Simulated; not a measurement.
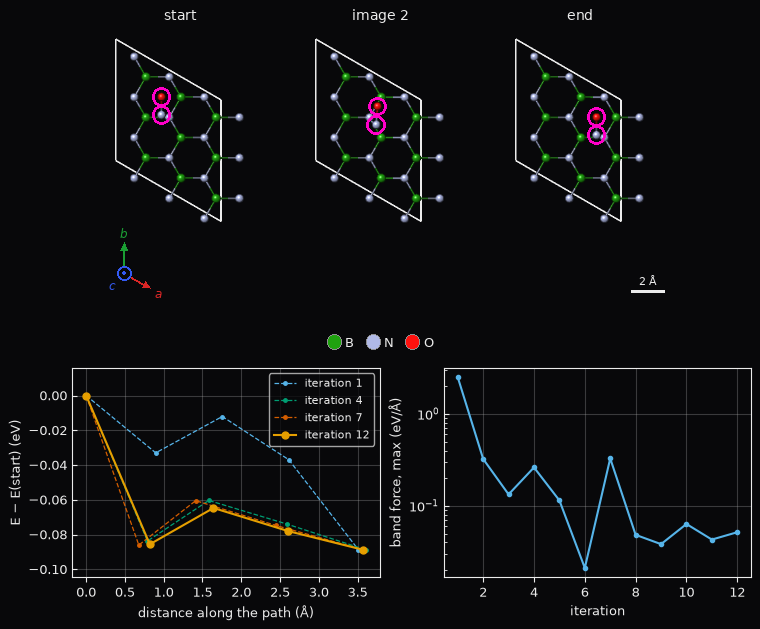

NEB run on NO on hBN monolayer (20 atoms in the cell). Images are numbered from 0 (start) to 4 (end). The plot follows the band through its iterations. Style: ball-and-stick. Shown: the simulation cell, with the vacuum cut short (origin moved), along the c axis. The atoms that move most are ringed. Bonds to atoms that aren't drawn are left out.

Computed with DFT PBE-D3(BJ), scalar-relativistic, plane waves, PAW. Run with plane-wave cutoff 420 eV; k-point mesh 2 × 2 × 1; Gaussian smearing 0.02 eV; spin collinear; 3 movable images; climbing image; force threshold 0.03 eV/Å; iteration limit 23; starting path by image-dependent pair potential.

Question: Did the band converge, and can the barrier be trusted?

Answer: The result isn't final. The run hit its time limit after 12 iterations, unconverged. The largest component of the band force went from 2.5 to 0.052 eV/Å. The largest force component is 0.29 eV/Å at the start and 0.02 eV/Å at the end; an end with forces this large is no minimum, and the barrier measured from it can be far off. The first iteration put the highest image at 0.000 eV. Relative to the start the highest point is image 0 at 0.000 eV and the end lies at −0.089 eV, but the profile dips to −0.086 eV at image 1 on the way, so there may be an intermediate minimum, or an end is no minimum.

Limits of the set-up: the periodic images lie only 7.5 Å apart, so the values are limited by the cell's size.

Time and hardware: the PBE-D3(BJ) path search behind this (20 atoms in its input) was stopped at its time limit after 21 min of wall time on 2 threads (processor not recorded). Command: `dft run input.yaml --threads 2 --pin off --max-ram 5120MiB --backend cpu --events-out ev --progress --plain --runs-dir out`. The program was a development build.
